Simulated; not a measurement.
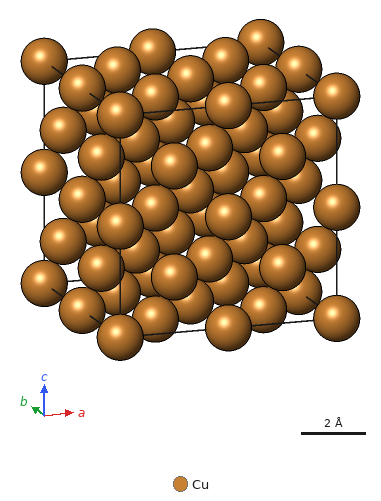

Starting frame of a dynamics run of a 32-atom cell of Cu. The picture is a spheres-only view of the simulation cell, seen slightly off an axis.

Theory: DFT PBE, scalar-relativistic, plane waves, PAW.

Input file:
```yaml
crystal:
  lattice:
    - [7.26, 0.0, 0.0]
    - [0.0, 7.26, 0.0]
    - [0.0, 0.0, 7.26]
  atoms:
    - { symbol: Cu, position: [0.0, 0.0, 0.0] }
    - { symbol: Cu, position: [0.0, 0.25, 0.25] }
    - { symbol: Cu, position: [0.25, 0.0, 0.25] }
    - { symbol: Cu, position: [0.25, 0.25, 0.0] }
    - { symbol: Cu, position: [0.0, 0.0, 0.5] }
    - { symbol: Cu, position: [0.0, 0.25, 0.75] }
    - { symbol: Cu, position: [0.25, 0.0, 0.75] }
    - { symbol: Cu, position: [0.25, 0.25, 0.5] }
    - { symbol: Cu, position: [0.0, 0.5, 0.0] }
    - { symbol: Cu, position: [0.0, 0.75, 0.25] }
    - { symbol: Cu, position: [0.25, 0.5, 0.25] }
    - { symbol: Cu, position: [0.25, 0.75, 0.0] }
    - { symbol: Cu, position: [0.0, 0.5, 0.5] }
    - { symbol: Cu, position: [0.0, 0.75, 0.75] }
    - { symbol: Cu, position: [0.25, 0.5, 0.75] }
    - { symbol: Cu, position: [0.25, 0.75, 0.5] }
    - { symbol: Cu, position: [0.5, 0.0, 0.0] }
    - { symbol: Cu, position: [0.5, 0.25, 0.25] }
    - { symbol: Cu, position: [0.75, 0.0, 0.25] }
    - { symbol: Cu, position: [0.75, 0.25, 0.0] }
    - { symbol: Cu, position: [0.5, 0.0, 0.5] }
    - { symbol: Cu, position: [0.5, 0.25, 0.75] }
    - { symbol: Cu, position: [0.75, 0.0, 0.75] }
    - { symbol: Cu, position: [0.75, 0.25, 0.5] }
    - { symbol: Cu, position: [0.5, 0.5, 0.0] }
    - { symbol: Cu, position: [0.5, 0.75, 0.25] }
    - { symbol: Cu, position: [0.75, 0.5, 0.25] }
    - { symbol: Cu, position: [0.75, 0.75, 0.0] }
    - { symbol: Cu, position: [0.5, 0.5, 0.5] }
    - { symbol: Cu, position: [0.5, 0.75, 0.75] }
    - { symbol: Cu, position: [0.75, 0.5, 0.75] }
    - { symbol: Cu, position: [0.75, 0.75, 0.5] }
basis:
  ecutwfc: 420.0
kpoints:
  mp_grid: { grid: [2, 2, 2] }
hamiltonian:
  xc: pbe
scf:
  occupations: { method: fermi_dirac, width: 0.1 }
  lower_state_search: "off"
md:
  timestep: 3
  n_steps: 140
  ensemble: nve
  temperature: 1200
  initial_velocities: maxwell_boltzmann
  seed: 3
```

Command:
```bash
dft run input.yaml --threads 8 --pin off --max-ram 20480MiB --backend cpu --events-out ev --progress --plain --runs-dir out
```

Predict how the run goes.

The mean temperature in the second half is 582 K (standard deviation 100 K). The first frame carries almost no forces, so kinetic energy first flows into potential energy: the temperature drops from 1200 to 251 K within 51 fs, and without a thermostat its mean stays below the start. The potential energy in the second half lies on average 77.5 meV per atom above the first frame. Root-mean-square distances from the starting positions over the second half, with the common drift of all atoms taken out: Cu 0.18 Å. That is small against the typical shortest distance between atoms in the first frame, about 2.6 Å: the atoms vibrate about their sites and the arrangement holds. The total energy stays between 0 and 0.27 meV per atom of its start. A straight-line fit has a slope that amounts to −0.014 meV per atom over 420 fs (under 0.1 % of the mean kinetic energy), and the ripple about it is 0.2 % of the kinetic energy's fluctuation. With a drift under 2 % and a ripple under 7 %, the integration is accurate.

Along the run (each row but the first and the last is the mean over the interval that it begins):

```
time (fs)  potential energy (meV/atom)  T (K)
      0.0                          0.0   1200
     69.0                         86.3    512
    138.0                         61.2    712
    207.0                         88.9    491
    276.0                         64.3    687
    345.0                         80.7    557
    414.0                         68.0    658
```

The paths of the atoms, magnified 2 times:

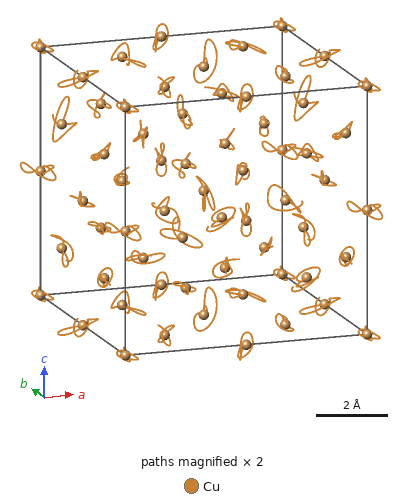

Limits of the set-up: the k-point mesh may be coarse for a cell with partly filled bands.

Time and hardware: the PBE dynamics run behind this (32 atoms in its input) took 40 min of wall time on 8 threads (processor not recorded). The program was a development build.
